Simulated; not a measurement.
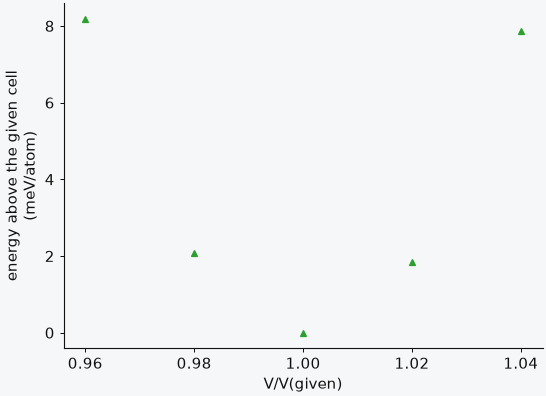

Plotted: energy above the given cell against V/V(given) for ThPb₃, space group Pm-3m (No. 221) (cell built by us, not taken from a database).

Cell as given: a = 4.896 Å, b = 4.896 Å, c = 4.896 Å, α = 90.00°, β = 90.00°, γ = 90.00°; 4 atoms.

Computed with an electronic-structure code: plane-wave density functional theory, PAW datasets, Gaussian smearing 0.05 eV: equation of state, the given cell scaled in volume with shape and atoms relaxed at each volume (as far as symmetry leaves them free). Level: HSE06, no spin polarisation.

PAW set soft_2; wave cutoff 420 eV; k mesh 4×4×4.

V(given) is 29.34 Å³/atom.

Give the values behind the plot as a table.

```
V/V(given)  energy above the given cell (meV/atom)
      0.96                                    8.19
      0.98                                    2.07
      1.00                                    0.00
      1.02                                    1.84
      1.04                                    7.87
```

Note: filled bands differ between k-points; no fit given, since scatter or the place of the minimum failed its tests; stress loosely converged; the mesh of this hybrid run is coarse for a metal.

Run times: 5 of the runs behind this (HSE06 single point; inputs of 4 atoms) took 29 s to 3.3 min of wall time each (median 30 s), on 4 threads of Arm Neoverse V1. Launch command: `dft run input.yaml --threads 4 --pin off --max-ram 8192MiB --backend cpu --events-out ev --progress --plain --runs-dir out`. The hosts were shared, so the times are rough. The program was a development build.
